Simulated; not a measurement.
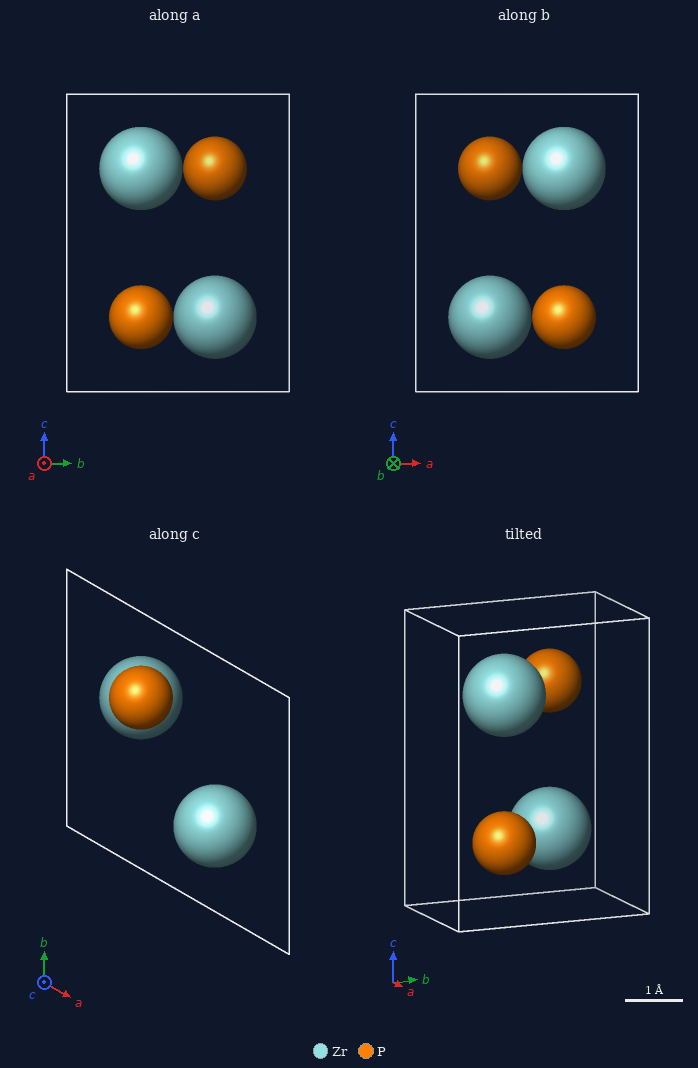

The figure gives a spheres-only picture of the atoms, viewed along the a axis, along the b axis, along the c axis and slightly off an axis. The conventional unit cell is outlined; an atom on or near a face, edge or corner is repeated at each equivalent position.

Lattice parameters: a = 4.579 Å, b = 4.579 Å, c = 5.305 Å, α = 90.00°, β = 90.00°, γ = 120.00°.

### Give the structure in the form of a table of Wyckoff sites.

Space group P6_3/mmc (No. 194).
```
atom  site       x       y       z
  Zr    2c  0.6667  0.3333  0.7500
   P    2d  0.6667  0.3333  0.2500
```

It derives from a structure type filled with these elements by a generator (whether the compound takes this form wasn't checked). It was relaxed at fixed volume with DFT PBE, scalar-relativistic, plane waves, PAW.

At this level of theory the run's own cell isn't at rest (stretched, at -6 GPa), so its distances can differ from those at equilibrium, the more so the softer the solid.

The PBE fixed-volume relaxation behind this (4 atoms in its input) took 17 s (wall time) on 2 threads of Arm Neoverse V2, with a peak memory of 0.44 GiB. The host was shared, and the program was a development build.
